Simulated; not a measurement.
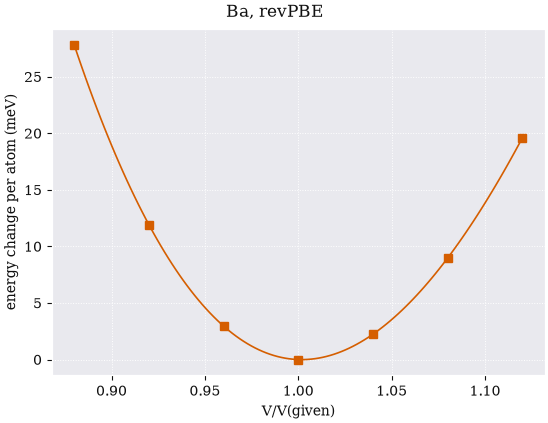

Caption: Energy change per atom against V/V(given) for Ba, space group Fm-3m (No. 225).

V(given) is 68.01 Å³/atom.

A third-order Birch–Murnaghan fit gives V0 = 68.13 Å³/atom, B0 = 7.61 GPa. The energy change per atom is 27.81 meV at V/V(given) 0.88 and 19.60 meV at 1.12; the lowest computed point is at V/V(given) 1.00 (0.00 meV).

How it was computed, with an electronic-structure code: plane-wave DFT, scalar-relativistic PAW made under PBE with cores redone for the functional, no dispersion; the given relaxed cell is scaled uniformly, energy at zero smearing counts from the unscaled cell, pressure at the given Fermi-Dirac smearing is positive in compression. Level: revPBE, no spin polarisation.

wave cutoff 420 eV; smearing width 0.1 eV; k mesh 14×14×14.

Cell as given: a = 4.582 Å, b = 4.582 Å, c = 4.582 Å, α = 60.00°, β = 60.00°, γ = 60.00°; 1 atom.

Run times: 7 timed runs behind this (revPBE equation of state) needed 2.4 to 3.8 s of wall time each (median 3 s), on 2 threads (processor not recorded). The program was a development build.
